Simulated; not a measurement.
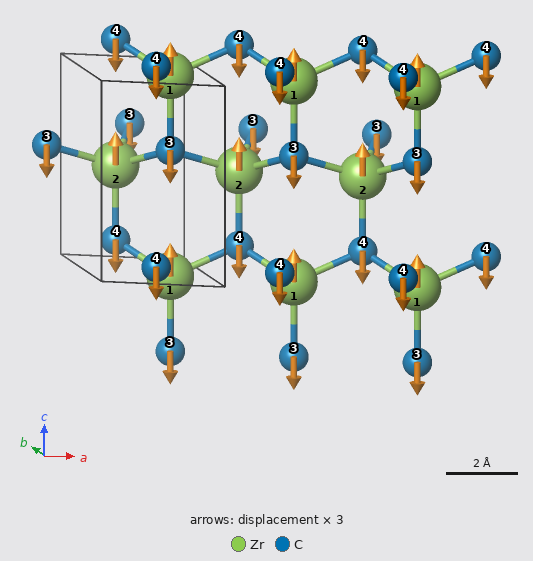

A relaxation of solid ZrC (built on the wurtzite type). The starting structure is drawn; orange arrows show the displacements (the part carried along by the change of the cell is left out), magnified 3 times.

The picture is a ball-and-stick view of the cell of the calculation, repeated 3 × 1 × 1 with one cell outlined, seen slightly off an axis.

Level of theory: DFT PBE, scalar-relativistic, plane waves, PAW. Settings: plane-wave cutoff 420 eV; k-point mesh 12 × 12 × 6; occupations gaussian; smearing width 0.05 eV; no spin polarisation; cell and atoms relaxed; force threshold 0.01 eV/Å; at most 60 steps.

> Describe the change and its energy.

The largest moves relative to the cell, 0.32 Å, are those of Zr1, Zr2, C3 and C4. C3 goes along −c. Largest moves by element: C 0.32 Å, Zr 0.32 Å. The drawn cell changes as follows: a = b 3.558 → 3.887 Å (+9.2 %), c 5.827 → 4.718 Å (−19.0 %); the volume changes by −3.4 %. Near-neighbour distances that change, for instance: Zr1–C3 3.643 → 2.307 Å, Zr1–Zr2 3.565 → 3.256 Å, Zr1–C3 (another image) 2.184 → 2.412 Å, Zr1–C4 2.180 → 2.245 Å. New near contacts form, among them: Zr1–C3 (3.64 → 2.31 Å), Zr2–C4 (3.64 → 2.31 Å). Bond angles that change, for instance: Zr1–C4–Zr2 109.6° → 88.7°, C3–Zr1–C4 109.6° → 88.7°, Zr1–C4–Zr1 109.4° → 119.9°. The space group stays P6_3mc (No. 186). After 12 accepted moves (18 points after the start) the energy has fallen by 244 meV per atom. Largest force component: 0.35 eV/Å at the start, under 0.0001 eV/Å at the end. Pressure: 3.69 GPa at the start and 0.00 GPa at the end. The line search rejected the trial steps at points 5, 7, 9, 11 of the run, counted from 0. At 2 points the geometry stayed and the basis and grid were re-selected for the new cell (energy shift of 3.9 meV per atom at most each time). Cost: 87 s on 2 threads of Arm Neoverse V2, on a shared host, peak memory 0.42 GiB.
